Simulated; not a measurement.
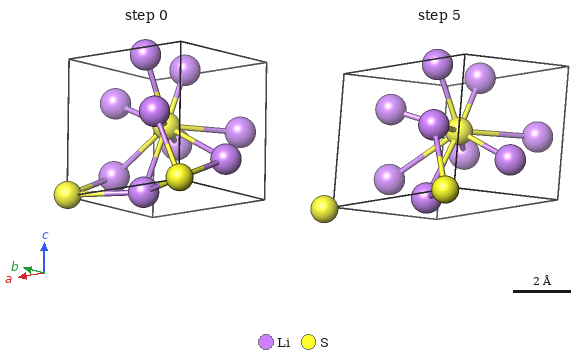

The structure of solid Li3S (built on the A15_223 type) (coarse preliminary run) before (left) and after (right) a relaxation, at one scale.

Style: ball-and-stick. Shown: the cell of the calculation, from a free direction.

Case: A15 type (Pm-3n, No. 223); cell x1, atoms moved at random (sigma 0.1 Å) and cell strained at random (1.5 %), then relaxed without symmetry.

Level of theory: DFT PBE, scalar-relativistic, plane waves, PAW.

Input
```yaml
crystal:
  lattice:
    - [4.9397560039, 0.0099320565, -0.0422754562]
    - [0.0099320565, 4.9582913917, -0.0402758066]
    - [-0.0422754562, -0.0402758066, 4.9299300013]
  atoms:
    - { symbol: Li, position: [-0.0056586847, 0.4644760948, 0.2242776645] }
    - { symbol: Li, position: [-0.0158663372, 0.4730907697, 0.7532993125] }
    - { symbol: Li, position: [0.2311791039, -0.0047672823, 0.5220109836] }
    - { symbol: Li, position: [0.7623791675, 0.0447097547, 0.4917951479] }
    - { symbol: Li, position: [0.4931519231, 0.7695082915, 0.0006329472] }
    - { symbol: Li, position: [0.5179367859, 0.275762393, -0.0330280501] }
    - { symbol: S, position: [0.0022621507, -0.0092301767, 0.012556411] }
    - { symbol: S, position: [0.5146158908, 0.4864501555, 0.5284555834] }
basis:
  ecutwfc: 420
kpoints:
  mp_grid: { grid: [6, 6, 6] }
hamiltonian:
  xc: pbe
scf:
  occupations: { method: gaussian, width: 0.1 }
output:
  forces: true
  stress: true
  eigenvalues: true
relax:
  adjacent_minimum: "off"
  f_tol: 0.015
  max_steps: 120
  cell: { stress_tol: 0.15 }
```

Run as
```bash
dft run input.yaml --threads 1 --pin off --max-ram 2560MiB --backend cpu --events-out ev --progress --plain --runs-dir out
```

### Describe what moved and what it gained.

The run was cut off at its time limit before the relaxation converged, so the last structure is only a point on the way. Li2 moves most relative to the cell: 0.58 Å along [−1 3 0]. By element the largest moves are Li 0.58 Å, S 0.38 Å. Cell: a 4.940 → 4.963 Å (+0.5 %), b 4.958 → 5.330 Å (+7.5 %), c 4.930 → 4.838 Å (−1.9 %), α 90.9° → 98.2°, β 91.0° → 95.2°, γ 89.8° → 77.5°. Volume +2.3 %. Near-neighbour distances that change, for instance: Li5–S7 2.747 → 3.623 Å, Li4–S8 3.041 → 3.867 Å, Li1–S7 2.827 → 3.653 Å, Li1–S8 2.955 → 2.411 Å. Near contacts open: Li5–S7 (2.75 → 3.62 Å). Bond angles that change, for instance: Li2–S8–Li3 117.9° → 89.7°, S7–Li2–S8 100.9° → 127.5°, Li3–S8–Li4 175.2° → 158.1°. The space group stays P1 (No. 1). Over 5 geometry steps the energy falls by 111 meV per atom. The largest force component goes from 0.58 to 0.29 eV/Å. Pressure: 0.29 GPa at the start and 0.74 GPa at the end.

Timing: the PBE cell relaxation behind this (8 atoms in its input) was stopped at its time limit after 3.8 min of wall time on one thread of Arm Neoverse V2, with a peak memory of 0.52 GiB. The host was shared with other jobs. The program was a development build.
